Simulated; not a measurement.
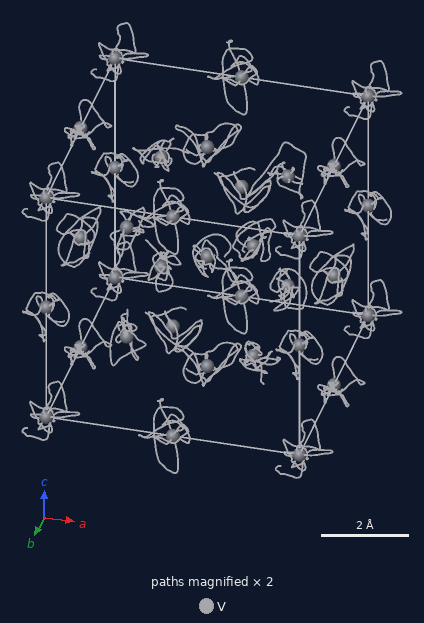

Molecular dynamics of a 16-atom cell of V, 840 fs long. The cell was cut from the bcc crystal. Lines trace each atom's path, in the colour of its element; spheres stand at the starting positions. The excursions are magnified 2 times. Seen from a free direction in the simulation cell.

Theory: DFT PBE-D3(BJ), scalar-relativistic, plane waves, PAW. Run with plane-wave cutoff 420 eV; k-point mesh 2 × 2 × 2; Fermi-Dirac smearing 0.24 eV; Langevin thermostat (NVT); set temperature 300 K, then to 2800 K over 280 steps; time step 3 fs; friction 0.02 per fs.

What do the traces tell about the motion?

Answer. Root-mean-square distances from the starting positions over the second half, with the common drift of all atoms taken out: V 0.26 Å. That is small against the typical shortest distance between atoms in the first frame, about 2.6 Å: the atoms vibrate about their sites and the arrangement holds.

Limits of the set-up: the k-point mesh may be coarse for a cell with partly filled bands.

The run took 33 min on 2 threads of Arm Neoverse V1, with other jobs on the host, peak memory 0.77 GiB.
